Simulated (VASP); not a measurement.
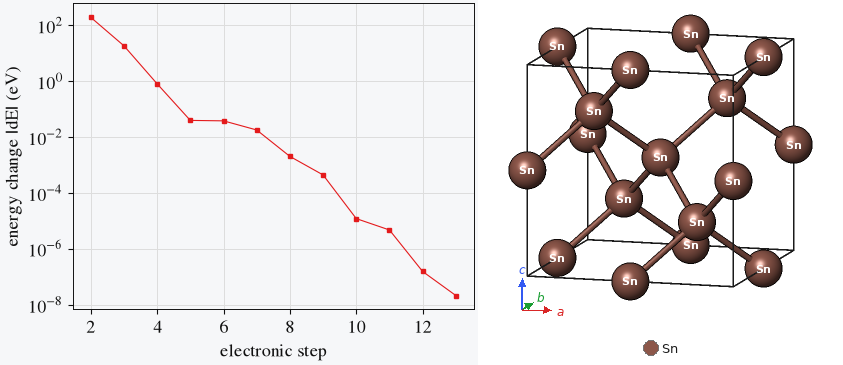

Beside the plot: the structure in its conventional cell.

The plot shows the electronic steps of a calculation: energy change |dE|.

Sn (2 atoms in the cell), run with VASP.

INCAR
```
ENCUT = 520.000000
SIGMA = 0.020000
EDIFF = 1.00e-07
GGA = PE
PREC = Accurate
IBRION = -1
ISIF = 2
ISMEAR = -1
NSW = 0
LASPH = .TRUE.
LCHARG = .FALSE.
LWAVE = .FALSE.
LREAL = .FALSE.
NELM = 60
NBANDS = 14
```

KPOINTS
```
KPOINTS created by Atomic Simulation Environment
0
Gamma
6 6 6
0 0 0
```

POSCAR
```
Sn
 1.0000000000000000
     0.0000000000000000    3.2844597813481733    3.2844597813481733
     3.2844597813481733   -0.0000000000000000    3.2844597813481733
     3.2844597813481733    3.2844597813481733   -0.0000000000000000
 Sn
   2
Cartesian
 -0.0000000000000000 -0.0000000000000000 -0.0000000000000000
  1.6422298906740866  1.6422298906740866  1.6422298906740866
```

Q: How did this run end?

A: The run converged; it took 13 steps. The energy change falls almost steadily, with no more than small rises or pauses.

Q: What is the energy change at the start and at the end?

A: It starts near 200 and ends near 2 × 10⁻⁸ eV.

Q: Is anything amiss with this input?

A: The input holds an odd setting (too few bands). The SCF closed; whether the result suffers isn't judged here.

Time and hardware: the VASP run behind this (2 atoms in its input) took 20 s on one MPI rank of Intel Xeon Platinum 8488C. The command was `mpirun -np 1 vasp_std`. The host was shared, so the time is rough.
